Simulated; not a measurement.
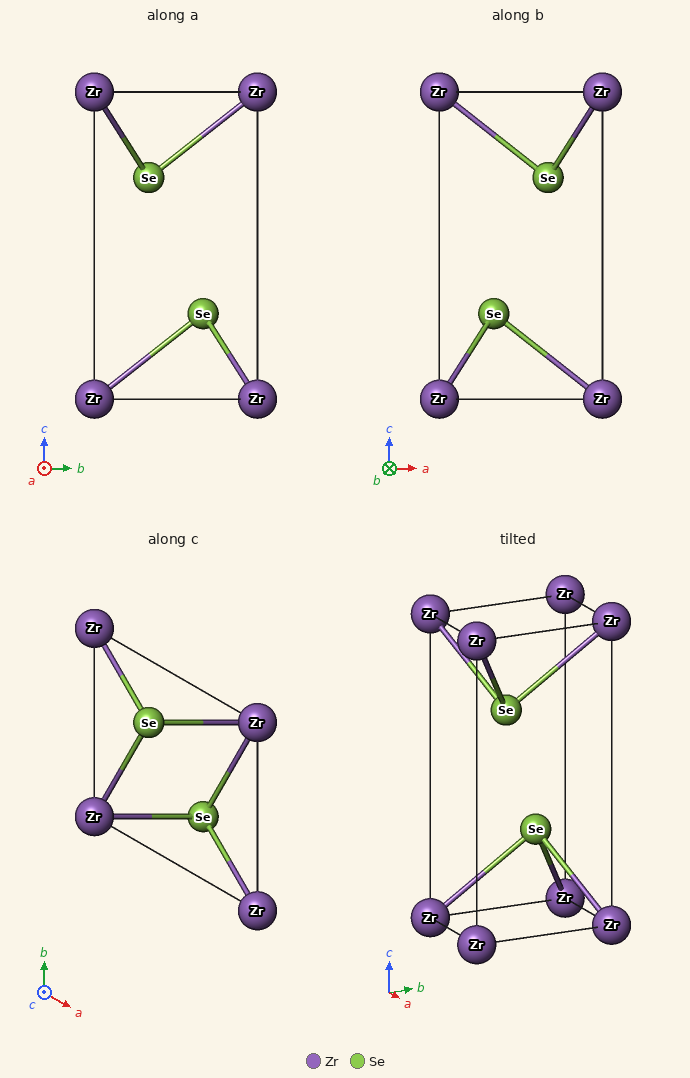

Ball-and-stick model, viewed along the a axis, along the b axis, along the c axis and slightly off an axis. The outline marks the conventional unit cell.

Lattice parameters: a = 3.587 Å, b = 3.587 Å, c = 5.853 Å, α = 90.00°, β = 90.00°, γ = 120.00°.

Record the structure as a table of Wyckoff sites, with free fractional coordinates to two decimals.

Space group P-3m1 (No. 164).
```csv
atom,site,x,y,z
Zr,1a,0.00,0.00,0.00
Se,2d,0.3333,0.6667,0.28
```

The structure was taken from a structure type filled with these elements by a generator (whether the compound takes this form wasn't checked). The cell was then strained or its atoms displaced on purpose. It was the input of a calculation with the program.

At this level of theory the cell isn't at rest (compressed, at 10 GPa), so its distances can differ from those at equilibrium, the more so the softer the solid.

The PBE single point behind this (3 atoms in its input) took 1.9 s on 4 threads (processor not recorded). The program was a development build.
